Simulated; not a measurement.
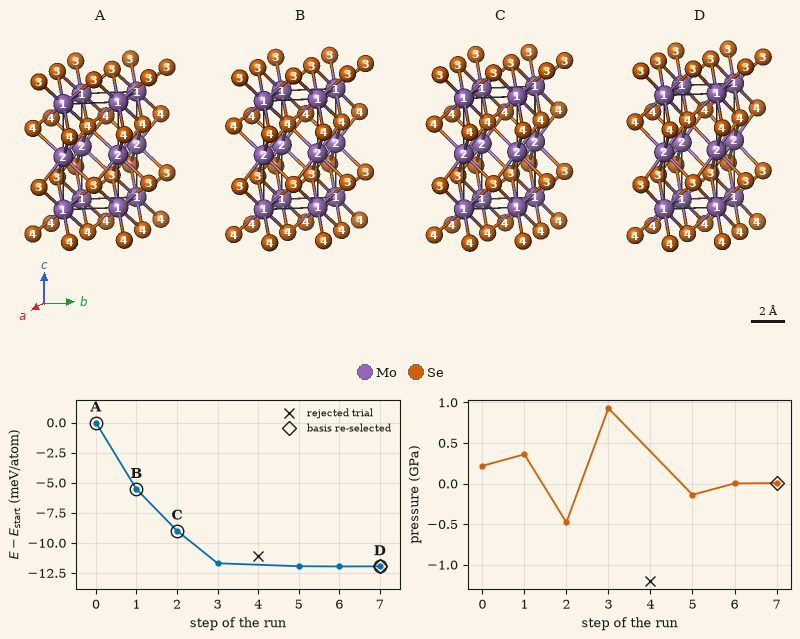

Frames of a relaxation of a crystal of MoSe (built on the nickel arsenide type), marked on the history of the run. A ball-and-stick model of the cell of the calculation, seen slightly off an axis.

All numbers below come from DFT PBE, scalar-relativistic, plane waves, PAW. Set-up: plane-wave cutoff 420 eV; k-point mesh 12 × 12 × 6; occupations gaussian; smearing width 0.1 eV; no spin polarisation; cell and atoms relaxed; force threshold 0.01 eV/Å; at most 80 steps.

What happens along the run?

After 5 accepted moves (7 points after the start) the energy has fallen by 11.9 meV per atom. All forces vanish by symmetry, so only the cell relaxes. The pressure goes from 0.22 to 0.01 GPa. The line search rejected the trial step at point 4 of the run, counted from 0. At 1 point the geometry stayed and the basis and grid were re-selected for the new cell (energy shift of less than 0.05 meV per atom at most each time). No atom moves by more than 0.005 Å relative to the cell. The volume changes by −1.8 %, with a = b 3.440 → 3.284 Å (−4.5 %), c 6.635 → 7.151 Å (+7.8 %). Among the contacts that change: Mo1–Se3 2.588 → 2.606 Å. Among the angles between lasting bonds that change: Mo1–Se3–Mo2 79.7° → 86.6°, Se3–Mo1–Se3 83.3° → 78.1°, Mo1–Se3–Mo1 83.3° → 78.1°. The space group stays P6_3/mmc (No. 194). Cost: 2.4 min on 1 thread of AMD EPYC 7R43 64-Core Processor (Zen 3), with other jobs on the host, peak memory 0.49 GiB. Energy changes below include the shifts from bases selected anew. From step 0 to 1: volume −0.8 %, energy −5.5 meV per atom. From step 1 to 2: energy −3.5 meV per atom. From step 2 to 7: volume −1.0 %, energy −3.0 meV per atom.

```json
{"step": "0", "E − E(0), meV/atom": "0.00", "pressure, GPa": "0.22", "volume, Å³/atom": "17.005", "note": ""}
{"step": "1", "E − E(0), meV/atom": "-5.53", "pressure, GPa": "0.36", "volume, Å³/atom": "16.875", "note": ""}
{"step": "2", "E − E(0), meV/atom": "-8.98", "pressure, GPa": "-0.48", "volume, Å³/atom": "16.874", "note": ""}
{"step": "3", "E − E(0), meV/atom": "-11.69", "pressure, GPa": "0.93", "volume, Å³/atom": "16.621", "note": ""}
{"step": "4", "E − E(0), meV/atom": "-11.09", "pressure, GPa": "-1.20", "volume, Å³/atom": "16.791", "note": "rejected"}
{"step": "5", "E − E(0), meV/atom": "-11.93", "pressure, GPa": "-0.14", "volume, Å³/atom": "16.724", "note": ""}
{"step": "6", "E − E(0), meV/atom": "-11.95", "pressure, GPa": "0.00", "volume, Å³/atom": "16.701", "note": ""}
{"step": "7", "E − E(0), meV/atom": "-11.94", "pressure, GPa": "0.01", "volume, Å³/atom": "16.701", "note": "same geometry, new basis"}
```
